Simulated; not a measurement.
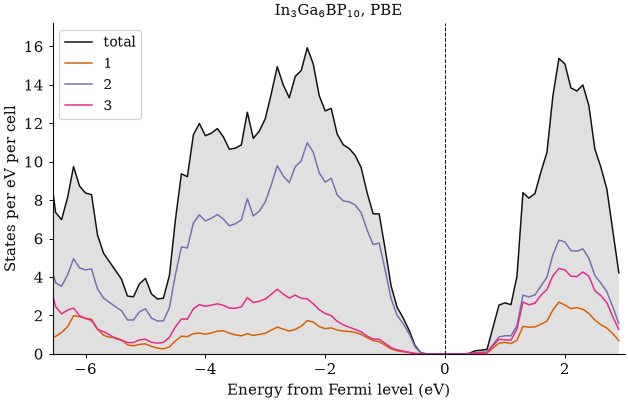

Density of states. Energies are counted from the Fermi level. The partial curves are projected on Löwdin-orthogonalised atomic shells.

System: In3Ga6BP10, space group P1 (No. 1), 20 atoms in the cell.

Method: DFT PBE, scalar-relativistic, plane waves, PAW, no spin polarisation, 4×4×3 k mesh, 420 eV cutoff.

**Assign each number in the legend. The candidates: Ga, In, P.**

1 is In; 2 is P; 3 is Ga.

**Metal or insulator, going by the density of states?**

There is a gap; over the k points computed it is 1.10 eV.

The structure was built from a prototype or by substitution, so it need not be a known phase.

The PBE single point behind this (20 atoms in its input) needed 52 s on 4 threads of AMD EPYC 7R43 (Zen 3), with a peak memory of 1.7 GiB. The host was shared, so the time is rough. The program was a development build.
